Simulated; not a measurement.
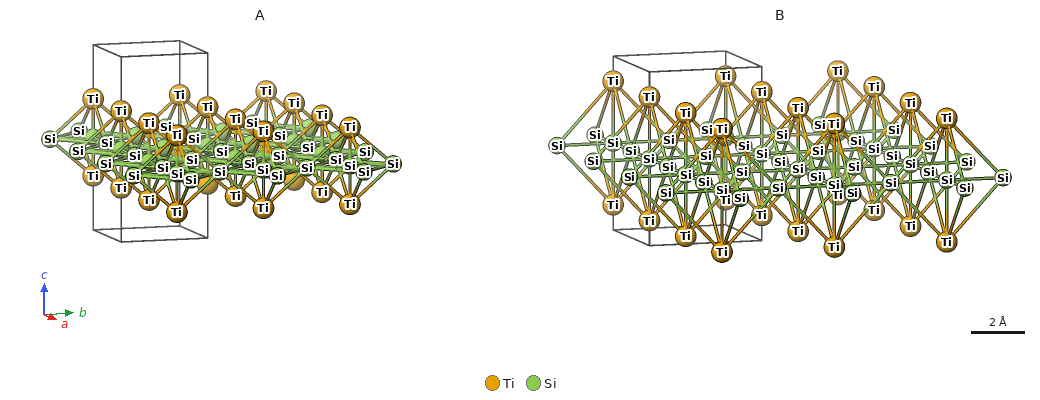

Two geometries of solid Ti2Si3 (a generated structure, set up in P4/mmm) (coarse preliminary run), drawn at one scale. One is the start of a relaxation, the other its converged end. A ball-and-stick model of the cell of the calculation, repeated 3 × 2 × 1 with one cell outlined, seen slightly off an axis.

Theory: DFT PBE, scalar-relativistic, plane waves, PAW. (plane-wave cutoff 420 eV; k-point mesh 6 × 6 × 4; occupations gaussian; smearing width 0.1 eV; no spin polarisation; cell and atoms relaxed; force threshold 0.04 eV/Å; at most 70 steps)

> Which of the two is the end point?

Structure B is the relaxed one. After 14 accepted moves (17 points after the start) the energy has fallen by 6562 meV per atom. The largest force component goes from 36 to 0.016 eV/Å. Pressure: 139.36 GPa at the start and −0.02 GPa at the end. The line search rejected the trial step at point 8 of the run, counted from 0. The SCF was repeated twice at an unchanged geometry on a basis and grid sized afresh for the cell, which shifted the energy by 69.1 meV per atom at most. The largest moves relative to the cell, 1.00 Å, are those of Ti atoms. Si stays in place. Cell: a = b 3.494 → 4.539 Å (+29.9 %), c 7.186 → 6.743 Å (−6.2 %). Volume +58.4 %. Among the contacts that change: Ti–Ti 4.204 → 1.950 Å, Ti–Ti 2.982 → 4.792 Å, Si–Ti 2.297 → 3.300 Å, Si–Ti 1.491 → 2.396 Å. New near contacts form, among them: Ti–Ti (4.20 → 1.95 Å). Bond angles that change, for instance: Ti–Si–Ti 81.0° → 93.1°, Si–Ti–Si 99.0° → 86.9°, Ti–Si–Ti 99.0° → 86.9°. The space group stays P4/mmm (No. 123).

The PBE cell relaxation behind this (5 atoms in its input) took 3.5 min on one thread of Intel Xeon at 2.5 GHz (Skylake/Cascade Lake), with a peak memory of 0.46 GiB. The command was `dft run input.yaml --threads 1 --pin off --max-ram 2560MiB --backend cpu --events-out ev --progress --plain --runs-dir out`. The host was shared, so the time is rough. The program was a development build.
